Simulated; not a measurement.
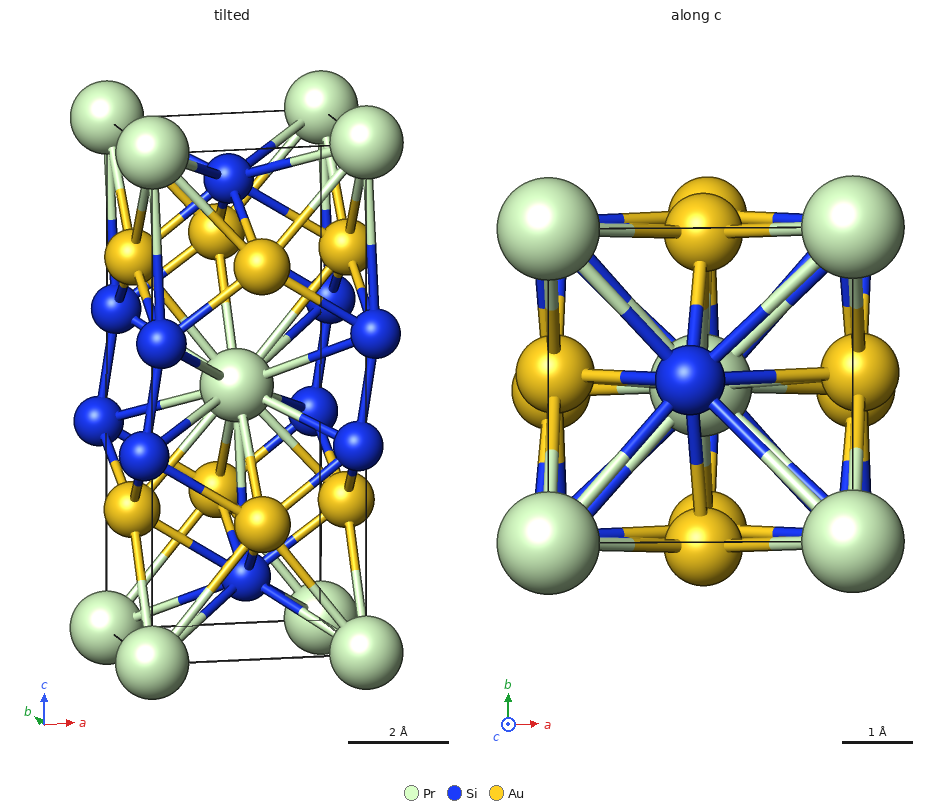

Structure drawing (ball-and-stick), viewed slightly off an axis and along the c axis. The box is the drawn cell (a repeat of the simulation cell); atoms on or close to its faces, edges and corners are drawn wherever they repeat.

The box has a = 4.39 Å, b = 4.53 Å, c = 10.37 Å, α = 90.13°, β = 89.24°, γ = 89.66°.

Bonding distances used: Au–Pr up to 3.61 Å, Au–Si up to 3.17 Å, Pr–Si up to 4.04 Å, Si–Si up to 2.58 Å (cut-off distances).

Q: Formula?

A: PrSi$_{2}$Au$_{2}$. The cell holds 2 Pr, 4 Si, 4 Au, counting shared atoms by their share.

Q: Which higher symmetry does the arrangement come close to?

A: It is a distorted form of a body-centred tetragonal structure, space group I4/mmm (No. 139) within 0.60 Å: ThCr₂Si₂ type.

The model is a known structure type with the cell strained and the atoms shaken on purpose; its atoms and cell weren't optimised. An electronic-structure calculation with the program was run on it.

At this level of theory the cell isn't at rest (stretched, at -5 GPa), so its distances can differ from those at equilibrium, the more so the softer the solid.

Run time: the run behind this (5 atoms in its input) took 3.6 min (wall time) on one thread of Intel Xeon Platinum 8559C (Emerald Rapids). The command was `dft run input.yaml --threads 1 --pin off --max-ram 2560MiB --backend cpu --events-out ev --progress --plain --runs-dir out`. The host was shared, and the program was a development build.
